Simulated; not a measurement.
System: CdS.

Computed with an electronic-structure code: relaxed lattice of one prototype by several density functionals, zero stress, symmetry kept, spin-unpolarised plane waves.

prototype 4H polytype; atoms in cell 8; periodic directions 3.

Predict the volume per atom by functional. The cases: PBEsol; PBE; LDA; r2SCAN.

The least value, 23.849 Å³, is that of LDA, and the largest, 26.025 Å³, that of PBE. In rising order: LDA (23.849), PBEsol (24.719), r2SCAN (25.400), PBE (26.025), in Å³. The lattice constant a, in Å, is 4.123 for PBEsol, 4.194 for PBE, 4.072 for LDA and 4.161 for r2SCAN. The lattice constant c, in Å, is 13.436 for PBEsol, 13.671 for PBE, 13.284 for LDA and 13.554 for r2SCAN.

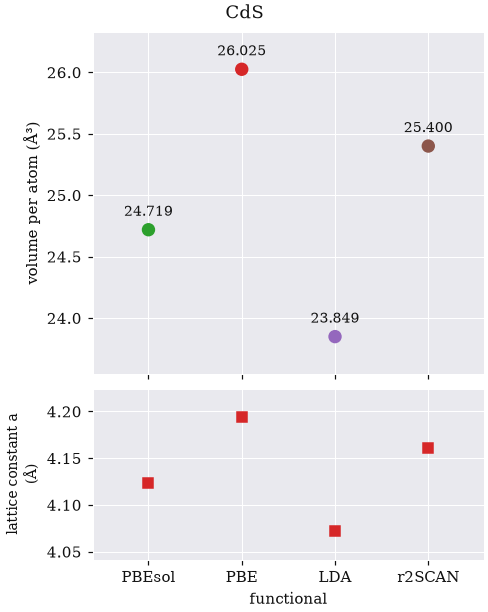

Time and hardware: 4 timed runs behind this (inputs of 8 atoms) took 15 to 40 s of wall time each, on 4 threads of AMD EPYC 7R43 (Zen 3). The hosts were shared, so the times are rough. The program was a development build.
